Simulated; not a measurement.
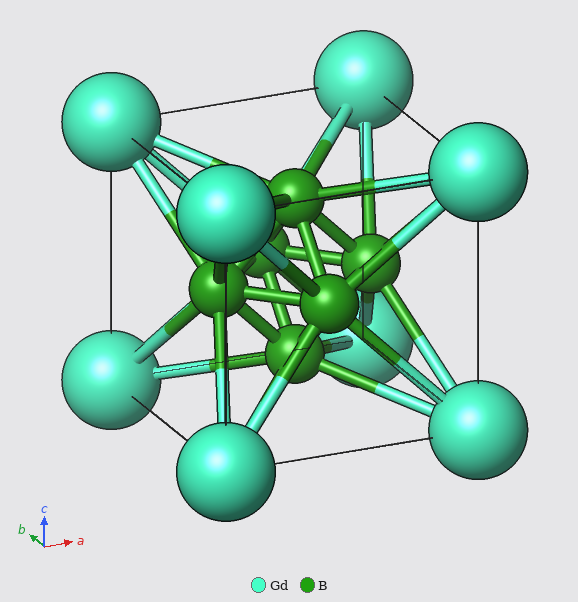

The crystal in a ball-and-stick representation, seen from a general direction. Thin lines show the conventional unit cell, with boundary atoms drawn in all their periodic places.

Edges and angles: a = 4.036 Å, b = 4.036 Å, c = 4.036 Å, α = 90.00°, β = 90.00°, γ = 90.00°.

Connected in the drawing: B–B up to 1.95 Å, B–Gd up to 3.64 Å (cut-off distances).

Q: What ratio of elements does the structure have?

A: GdB$_{6}$. The cell holds 1 Gd, 6 B, counting shared atoms by their share.

Q: What space-group symmetry does the structure have?

A: Pm-3m (No. 221), with Gd on 1a and B on 6f.

Q: Identify the structure type.

A: CaB₆ type.

Q: How is the structure connected?

A: The bonds build a three-dimensional framework.

Starting structure: a structure type known for this compound. The cell was then strained or its atoms displaced on purpose. The atoms were relaxed in a fixed cell with DFT PBE, scalar-relativistic, plane waves, PAW.

At this level of theory the cell isn't at rest (compressed, at 11 GPa), so its distances can differ from those at equilibrium, the more so the softer the solid.

The PBE relaxation behind this (7 atoms in its input) needed 3.4 s of wall time on 4 threads of Intel Xeon 6975P-C (Granite Rapids), with a peak memory of 0.49 GiB. Command: `dft run input.yaml --threads 4 --pin off --max-ram 8192MiB --backend cpu --events-out ev --progress --plain --runs-dir out`. The host was shared, so the time is rough. The program was a development build.
